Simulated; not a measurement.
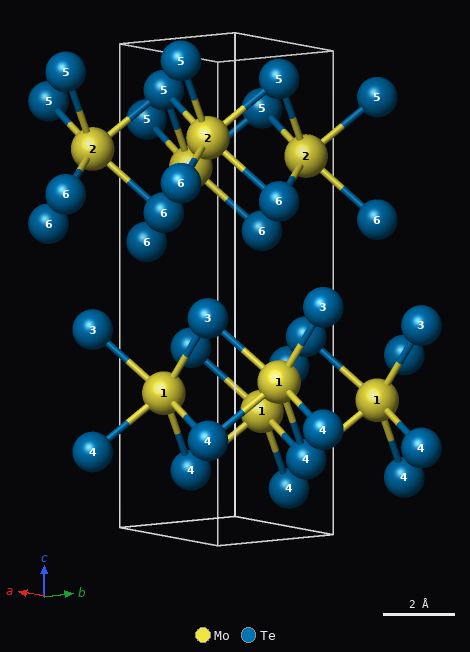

The starting point is a crystal of Te$_{2}$Mo (built on the 2H (MoS2) bulk type). The picture is a ball-and-stick view of the cell of the calculation, repeated 2 × 2 × 1 with one cell outlined, seen from a free direction.

The calculation used DFT, r2SCAN, plane waves, PAW. (plane-wave cutoff 500 eV; k-point mesh 12 × 12 × 2; occupations fixed; no spin polarisation)

The variant: The cell is strained by −3.0 % along c and none across it (volume −3.0 %) and the Te atoms are displaced by 0.05 Å relative to the cell: Te3 0.05 Å along +c. No relaxation follows.

Input
```yaml
crystal:
  lattice:
    - [3.5421311455, 0.0, 0.0]
    - [-1.7710655727, 3.0675755555, 0.0]
    - [0.0, 0.0, 13.7513718072]
  atoms:
    - { symbol: Mo, position: [0.3333333333, 0.6666666667, 0.25] }
    - { symbol: Mo, position: [0.6666666667, 0.3333333333, 0.75] }
    - { symbol: Te, position: [0.6666666667, 0.3333333333, 0.3799782795] }
    - { symbol: Te, position: [0.6666666667, 0.3333333333, 0.1200217205] }
    - { symbol: Te, position: [0.3333333333, 0.6666666667, 0.8799782795] }
    - { symbol: Te, position: [0.3333333333, 0.6666666667, 0.6200217205] }
kpoints:
  mp_grid: { grid: [12, 12, 2] }
  band_path:
    path:
      - [0.0, 0.0, 0.0]
      - [0.5, 0.0, 0.0]
      - [0.3333333333, 0.3333333333, 0.0]
      - [0.0, 0.0, 0.5]
      - [0.5, 0.0, 0.5]
      - [0.3333333333, 0.3333333333, 0.5]
      - [0.195312, 0.197917, 0.0]
    npoints: 1
hamiltonian:
  xc: r2scan
scf:
  occupations: { method: fixed }
  n_extra_bands: 5
output:
  forces: true
  stress: true
  eigenvalues: true
```

Run as
```bash
dft run input.yaml --threads 2 --pin off --max-ram 20275MiB --backend cpu --events-out ev --progress --plain --runs-dir out
```

### Predict the response.

Some distances before and after: Mo–Te 2.721 → 2.716 Å. The space group stays P6_3/mmc (No. 194). Energy change: +10.2 meV per atom. The pressure goes from 1.2 to 2.1 GPa. The principal stresses (compression positive) are 2.9 GPa along c and 1.7 GPa across it. The largest forces, 0.031 eV/Å, act on Te3, Te4, Te5 and Te6. The band gap: 0.88 eV before, 0.72 eV after.

Drawn alike, the variant:

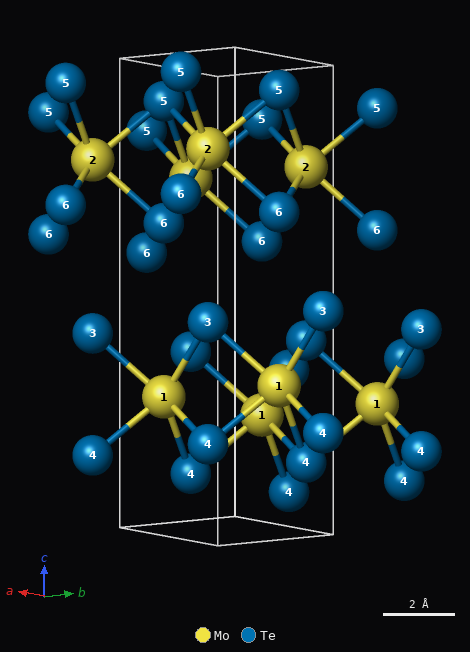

Limits of the set-up: without a dispersion correction the spacing of layers or molecules that only dispersion holds together is unreliable.

Time and hardware: two timed runs behind this (r2SCAN single point; inputs of 6 atoms) took 12 s of wall time each, on 2 threads of AMD EPYC 7R13 (Zen 3). The hosts were shared, so the times are rough. The program was a development build.
